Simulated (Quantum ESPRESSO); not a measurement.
Single-point calculation, with input and output: ZnO (part 2 of 2)

The same run, continued: ZnO (Cmmm, 2 atoms in the cell); Kohn-Sham DFT of a periodic cell, PBE, unnamed-code NC SR PBE, no spin polarisation (Quantum ESPRESSO 7.5); cutoff 1238.12 eV, 6×6×5 k-mesh, cold smearing of 0.1 eV. The structure was built on a prototype by a generator; it need not be a known phase. The settings are looser than a standard set-up, so the numbers are not reference values.

Geometry of the input (Å; fractional positions):
```
1.4332  -3.5271  0.0000
1.4332  3.5271  0.0000
0.0000  0.0000  2.8385
Zn 0.0000  0.0000  0.0000
O  0.5000  0.5000  0.5000
```

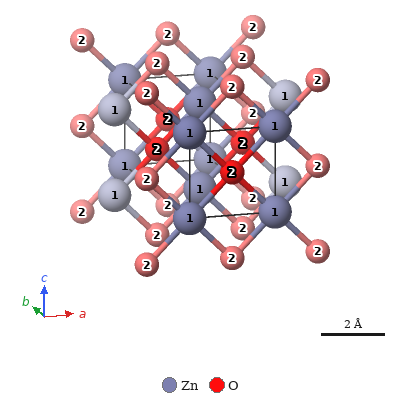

*The structure as given in the input (ball-and-stick view of the cell 2 times as large as that of the calculation, set on its symmetry axes, seen slightly off an axis; neighbours outside the cell are drawn fainter; atoms are numbered from 1 in the order of the input). An atom can appear more than once, as a periodic image.*

## The program's output, continued
```
  -116.7878 -71.1179 -70.8874 -70.8838  -9.7452   0.7654   1.6024   1.8008
     2.1811   2.2431   3.8524   5.7287   6.1969  12.1214  14.9189  19.1120
    19.8228  21.2443  23.6568  26.7080

          k = 0.4427 0.1799 0.5365 (  2844 PWs)   bands (ev):

  -116.7876 -71.1176 -70.8889 -70.8869  -9.5003   1.2110   1.9147   1.9578
     2.0499   2.2892   3.6294   4.6018   6.3393  12.1660  15.7809  17.6884
    20.5609  20.6625  22.1344  25.1383

          k =-0.6641-0.2699 0.0000 (  2838 PWs)   bands (ev):

  -116.7879 -71.1180 -70.8897 -70.8805  -9.6275   0.0450   1.0942   1.5530
     2.2849   2.3086   3.5475   6.3738   7.9444  11.9601  14.4966  16.5497
    20.9270  22.9365  24.7489  29.5741

          k =-0.6641-0.2699 0.2683 (  2836 PWs)   bands (ev):

  -116.7877 -71.1178 -70.8894 -70.8837  -9.5500   0.6163   1.3464   1.6958
     2.1965   2.3154   3.5096   6.3359   6.3587  12.9273  13.6231  18.2297
    19.8505  21.7444  24.3629  26.5600

          k =-0.6641-0.2699 0.5365 (  2846 PWs)   bands (ev):

  -116.7875 -71.1175 -70.8889 -70.8887  -9.4207   1.9042   1.9560   2.0259
     2.2130   2.4182   3.1837   3.9689   6.2665  11.7020  15.1258  19.2802
    19.8722  20.3731  20.9677  26.1265

          k = 0.4427-0.0000 0.0000 (  2832 PWs)   bands (ev):

  -116.7880 -71.1181 -70.8877 -70.8807  -9.9043   0.6656   1.3386   1.7373
     2.1581   2.3069   3.5232   6.2456   7.3769  11.2708  14.4713  19.0242
    20.2472  22.4255  23.4044  28.3602

          k = 0.4427-0.0000 0.2683 (  2837 PWs)   bands (ev):

  -116.7878 -71.1179 -70.8874 -70.8838  -9.7585   0.7660   1.6001   1.8368
     2.1869   2.2024   3.8383   5.7144   6.3155  12.0863  15.2679  18.5965
    20.0481  21.9042  22.2572  27.3231

          k = 0.4427-0.0000 0.5365 (  2852 PWs)   bands (ev):

  -116.7876 -71.1176 -70.8889 -70.8869  -9.5101   1.2084   1.9499   1.9529
     2.0568   2.2390   3.5929   4.5989   6.4208  12.1211  16.9222  17.3371
    19.9496  21.0292  22.5006  23.6994

          k = 0.6641 0.0900 0.0000 (  2833 PWs)   bands (ev):

  -116.7879 -71.1180 -70.8897 -70.8805  -9.6276   0.0487   1.0943   1.5660
     2.2734   2.3086   3.5456   6.3148   7.9443  12.4769  13.8795  16.5369
    21.7204  22.9534  23.5383  30.3376

          k = 0.6641 0.0900 0.2683 (  2841 PWs)   bands (ev):

  -116.7877 -71.1178 -70.8894 -70.8837  -9.5501   0.6192   1.3454   1.7072
     2.1970   2.3058   3.5087   6.2957   6.3648  13.2012  13.5578  17.4803
    20.4473  22.1586  24.3640  24.9979

          k = 0.6641 0.0900 0.5365 (  2848 PWs)   bands (ev):

  -116.7875 -71.1175 -70.8889 -70.8887  -9.4207   1.9091   1.9538   2.0273
     2.2041   2.4229   3.1855   3.9719   6.2551  11.7207  15.1539  18.7432
    19.9653  20.1785  22.3478  25.0297

          k =-0.4427-0.3598 0.0000 (  2831 PWs)   bands (ev):

  -116.7880 -71.1182 -70.8877 -70.8807  -9.8584   0.6464   1.3410   1.6575
     2.2347   2.2971   3.6535   5.6087   7.3978  11.8528  14.3679  17.0140
    22.4905  23.7933  25.2222  28.7182

          k =-0.4427-0.3598 0.2683 (  2836 PWs)   bands (ev):

  -116.7878 -71.1180 -70.8874 -70.8838  -9.7185   0.7671   1.6040   1.7613
     2.1716   2.2950   3.8938   5.7084   5.9583  12.3516  14.4919  18.0178
    20.8498  22.0745  24.0932  26.6777

          k =-0.4427-0.3598 0.5365 (  2847 PWs)   bands (ev):

  -116.7876 -71.1176 -70.8889 -70.8869  -9.4807   1.2141   1.8646   1.9500
     2.0556   2.3638   3.7117   4.6286   6.1558  12.3908  14.1874  18.3900
    20.0628  20.2457  23.9904  26.4100

          k =-0.2214-0.2699 0.0000 (  2839 PWs)   bands (ev):

  -116.7882 -71.1184 -70.8837 -70.8811 -10.3096   1.5631   1.9559   1.9691
     2.1475   2.2841   4.1824   5.0051   6.2127  10.1859  14.4163  20.2210
    22.8192  24.0396  24.8330  27.6588

          k =-0.2214-0.2699 0.2683 (  2830 PWs)   bands (ev):

  -116.7881 -71.1182 -70.8842 -70.8834 -10.0662   1.2223   1.6788   1.9159
     2.1809   2.2418   4.6258   5.1446   5.5783  11.2821  14.8565  19.8146
    20.8845  22.8364  24.0487  27.3266

          k =-0.2214-0.2699 0.5365 (  2839 PWs)   bands (ev):

  -116.7878 -71.1179 -70.8893 -70.8829  -9.6269   0.5526   1.3442   1.7213
     2.1935   2.2848   3.6461   6.1408   6.5926  12.2234  15.5097  16.5312
    20.4355  21.4598  25.4238  27.7792

          k = 0.0000-0.1799 0.0000 (  2834 PWs)   bands (ev):

  -116.7883 -71.1185 -70.8817 -70.8813 -10.5324   1.7162   2.0229   2.2522
     2.2823   2.4253   4.7190   5.4207   5.4941   8.5050  15.3477  20.9103
    22.2351  25.0010  25.2758  27.2141

          k = 0.0000-0.1799 0.2683 (  2829 PWs)   bands (ev):

  -116.7882 -71.1183 -70.8844 -70.8814 -10.2456   1.4629   1.7980   1.9695
     2.0821   2.2653   4.0001   5.4245   6.4066  10.1119  15.5916  19.2074
    21.2323  24.7741  25.0352  27.8440

          k = 0.0000-0.1799 0.5365 (  2834 PWs)   bands (ev):

  -116.7879 -71.1180 -70.8895 -70.8809  -9.7128   0.2699   1.1328   1.6889
     2.1904   2.2864   3.5155   6.3348   7.7328  12.1624  14.9140  16.7828
    20.4571  23.2117  25.6902  27.8014

          k = 0.8854-0.0000 0.0000 (  2818 PWs)   bands (ev):

  -116.7880 -71.1182 -70.8877 -70.8807  -9.8430   0.6435   1.3419   1.6517
     2.2428   2.2938   3.7167   5.3479   7.4047  12.3678  14.1030  16.4215
    24.0005  24.2060  24.8752  28.0427

          k = 0.8854-0.0000 0.2683 (  2825 PWs)   bands (ev):

  -116.7878 -71.1180 -70.8874 -70.8838  -9.7051   0.7694   1.6044   1.7515
     2.1684   2.3112   3.9239   5.6104   5.9028  12.5722  14.2962  17.4706
    21.3485  22.3183  25.1773  25.3949

          k = 0.8854-0.0000 0.5365 (  2859 PWs)   bands (ev):

  -116.7876 -71.1176 -70.8889 -70.8869  -9.4708   1.2148   1.8431   1.9427
     2.0637   2.3935   3.7571   4.6561   6.0515  13.0017  13.0198  19.0990
    19.6500  19.9098  25.6592  26.0146

          k =-0.2214-0.4498 0.0000 (  2839 PWs)   bands (ev):

  -116.7882 -71.1185 -70.8837 -70.8811 -10.2674   1.5628   1.9693   1.9704
     2.1812   2.2741   4.1516   4.5359   6.2334  11.3720  12.8843  19.7648
    25.2722  25.6329  26.3012  27.2073

          k =-0.2214-0.4498 0.2683 (  2844 PWs)   bands (ev):

  -116.7881 -71.1183 -70.8842 -70.8834 -10.0282   1.2206   1.6788   1.8606
     2.1958   2.3085   4.7317   4.9727   5.3295  12.0033  13.5379  20.2764
    20.8660  22.1531  26.7854  28.3186

          k =-0.2214-0.4498 0.5365 (  2845 PWs)   bands (ev):

  -116.7878 -71.1179 -70.8893 -70.8829  -9.5975   0.5752   1.3430   1.6363
     2.2167   2.3476   3.8196   5.9094   6.5621  11.6881  14.9488  17.6618
    19.1061  21.1588  28.1426  29.3329

          k =-0.0000-0.3598 0.0000 (  2840 PWs)   bands (ev):

  -116.7883 -71.1186 -70.8817 -70.8813 -10.4786   1.7168   2.1536   2.2690
     2.2701   2.4243   3.9006   5.3884   5.5236   9.6844  13.4234  22.0749
    24.5725  24.6864  25.5567  27.7207

          k =-0.0000-0.3598 0.2683 (  2847 PWs)   bands (ev):

  -116.7882 -71.1184 -70.8844 -70.8814 -10.1965   1.4638   1.7929   1.9027
     2.1552   2.2821   4.1405   4.8419   6.3819  11.0140  13.6374  20.0092
    21.9205  24.0587  26.5541  27.3449

          k =-0.0000-0.3598 0.5365 (  2848 PWs)   bands (ev):

  -116.7879 -71.1180 -70.8895 -70.8809  -9.6740   0.3109   1.1262   1.5759
     2.2907   2.3014   3.7108   5.9711   7.7183  11.5479  14.8130  17.1726
    19.4412  22.6614  28.4048  28.8663

          k =-1.3282 0.0000 0.0000 (  2840 PWs)   bands (ev):

  -116.7883 -71.1186 -70.8817 -70.8813 -10.4513   1.7168   2.2618   2.2625
     2.2791   2.4237   3.5154   5.3722   5.5382  10.4999  12.3999  22.0449
    24.4838  26.2578  26.6376  27.1486

          k =-1.3282 0.0000 0.2683 (  2856 PWs)   bands (ev):

  -116.7882 -71.1184 -70.8844 -70.8814 -10.1717   1.4648   1.7904   1.8652
     2.1940   2.2905   4.3807   4.4184   6.3696  12.0970  12.2116  20.9572
    21.1115  23.8098  26.6123  30.3825

          k =-1.3282 0.0000 0.5365 (  2852 PWs)   bands (ev):

  -116.7879 -71.1181 -70.8895 -70.8809  -9.6544   0.3292   1.1229   1.5179
     2.3090   2.3375   3.8446   5.7952   7.7111  11.1057  14.9102  17.9084
    18.4884  22.4307  28.3541  31.1937

     the Fermi energy is     8.0007 ev

!    total energy              =    -452.12124931 Ry
     estimated scf accuracy    <          2.7E-10 Ry
     smearing contrib. (-TS)   =      -0.00000063 Ry
     internal energy E=F+TS    =    -452.12124869 Ry

     The total energy is F=E-TS. E is the sum of the following terms:
     one-electron contribution =    -359.41428520 Ry
     hartree contribution      =     186.69202277 Ry
     xc contribution           =     -54.36709511 Ry
     ewald contribution        =    -225.03189114 Ry

     convergence has been achieved in  10 iterations

     Forces acting on atoms (cartesian axes, Ry/au):

     atom    1 type  1   force =     0.00000000    0.00000000    0.00000000
     atom    2 type  2   force =     0.00000000    0.00000000    0.00000000

     Total force =     0.000000     Total SCF correction =     0.000000

     Computing stress (Cartesian axis) and pressure

          total   stress  (Ry/bohr**3)                   (kbar)     P=       -2.40
  -0.00002197  -0.00000000   0.00000000           -3.23       -0.00        0.00
  -0.00000000  -0.00000469   0.00000000           -0.00       -0.69        0.00
   0.00000000   0.00000000  -0.00002220            0.00        0.00       -3.27

=------------------------------------------------------------------------------=
   JOB DONE.
=------------------------------------------------------------------------------=
```

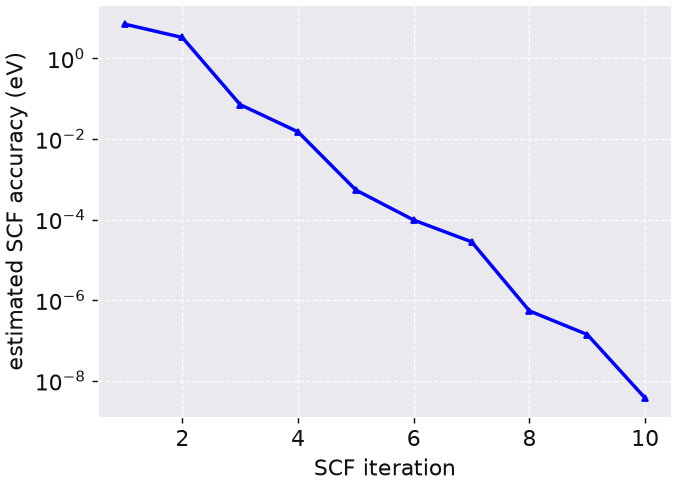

*Convergence of the self-consistent field: estimated SCF accuracy against the iteration.*

The field takes 10 iterations in all.

## Summary

| quantity | value |
| --- | --- |
| outcome | converged |
| space group (tolerance 0.01 Å) | Cmmm (65) |
| electrons treated | 26 |
| free energy | −6151.4230 eV |
| Fermi energy | 8.001 eV |
| gap on the k-point mesh | none (metallic) |
| pressure | −0.24 GPa |
| largest force (length of the vector) | under 0.001 eV/Å |
| wall time | 77 s |
| peak memory | 0.09 GiB |

## Remarks

The settings depart from the standard set-up of this series, which can bear on the numbers. Points of doubt noted for this run: coarse mesh.

Hardware: one thread of Arm Neoverse N1. The host was shared with other jobs.
